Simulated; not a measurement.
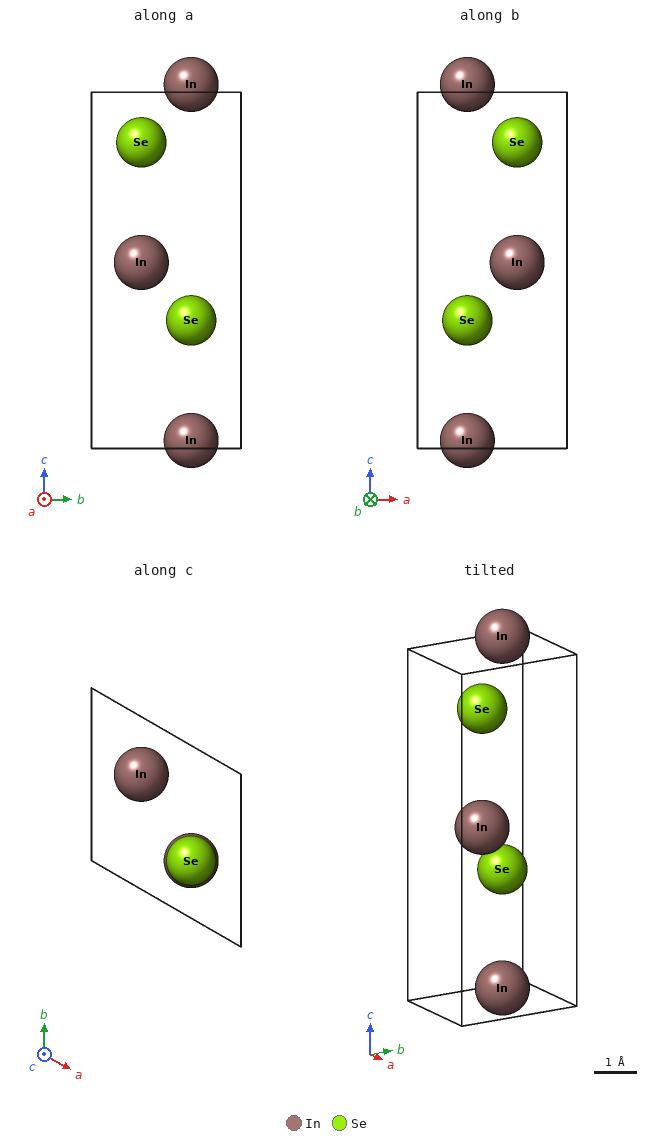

The image is a spheres-only drawing of a crystal, viewed along the a axis, along the b axis, along the c axis and slightly off an axis. The wireframe shows the conventional unit cell.

Lattice parameters: a = 4.132 Å, b = 4.132 Å, c = 8.521 Å, α = 90.00°, β = 90.00°, γ = 120.00°. Put a along x and b in the xy plane.

Q: Record the structure as a POSCAR file, with free fractional coordinates to two decimals.

A:
```
In Se
1.0
     4.132    0.000    0.000
    -2.066    3.578    0.000
     0.000    0.000    8.521
In Se
2 2
Direct
  0.3333 0.6667 0.02
  0.6667 0.3333 0.52
  0.3333 0.6667 0.36
  0.6667 0.3333 0.86
```

Provenance: a structure type filled with these elements by a generator (whether the compound takes this form wasn't checked). Cell shown after relaxation with DFT r2SCAN, scalar-relativistic, plane waves, PAW.

The r2SCAN cell relaxation behind this (4 atoms in its input) took 15 min of wall time on one thread of Arm Neoverse V2, with a peak memory of 0.9 GiB. The host was shared, so the time is rough. The program was a development build.
